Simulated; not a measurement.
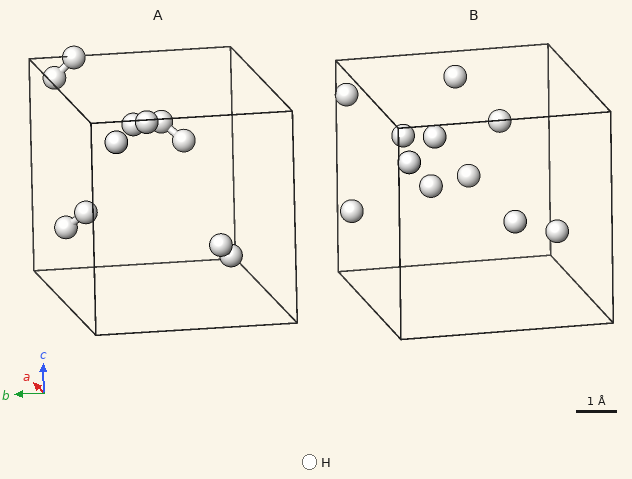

Two geometries of an amorphous cell of composition H (coarse preliminary run), drawn at one scale. One is the start of a relaxation, the other its converged end. A ball-and-stick model of the cell of the calculation, seen from a free direction.

The calculation used an electronic-structure code, DFT PBE, scalar-relativistic, plane waves, PAW. Settings: plane-wave cutoff 420 eV; k-point mesh 2 × 2 × 2; occupations gaussian; smearing width 0.1 eV; mesh shifted by (0.5, 0.5, 0.5); no spin polarisation; cell and atoms relaxed; force threshold 0.04 eV/Å; at most 70 steps.

Q: Which geometry has the lower energy?

A: Structure A is the relaxed one. Case: atoms packed at random at 1.16 times the crystal's volume. The energy falls by 19.058 eV per cell of the calculation in 31 accepted moves (35 points after the start). Largest force component: 2.3 eV/Å at the start, 0.021 eV/Å at the end. The pressure goes from −8.11 to 0.04 GPa. The line search rejected the trial steps at points 12, 20, 27 of the run, counted from 0. The SCF was repeated once at an unchanged geometry on a basis and grid sized afresh for the cell, which shifted the energy by 3.2 meV per cell of the calculation at most. The atom that moves furthest relative to the cell is an H atom (1.83 Å roughly along [2 3 1]). The drawn cell changes at constant volume: a 5.761 → 5.969 Å (+3.6 %), b 5.699 → 5.447 Å (−4.4 %), c 5.572 → 5.641 Å (+1.3 %), α 88.5° → 86.1°, β 87.5° → 90.6°, γ 92.8° → 94.8°. Near-neighbour distances that change, for instance: H–H 2.796 → 0.751 Å, H–H 2.110 → 0.751 Å, H–H 2.018 → 0.751 Å, H–H 1.666 → 0.750 Å. New near contacts form: H–H (1.60 → 0.75 Å), H–H (1.67 → 0.75 Å), H–H (2.02 → 0.75 Å), H–H (2.11 → 0.75 Å).

Limits of the set-up: the periodic images lie only 5.6 Å apart, so the values are limited by the cell's size.

The PBE cell relaxation behind this (10 atoms in its input) needed 14 s on 2 threads of AMD EPYC 9R45 (Zen 5), with a peak memory of 0.41 GiB. The command was `dft run input.yaml --threads 2 --pin off --max-ram 4096MiB --backend cpu --events-out ev --progress --plain --runs-dir out`. The host was shared, so the time is rough. The program was a development build.
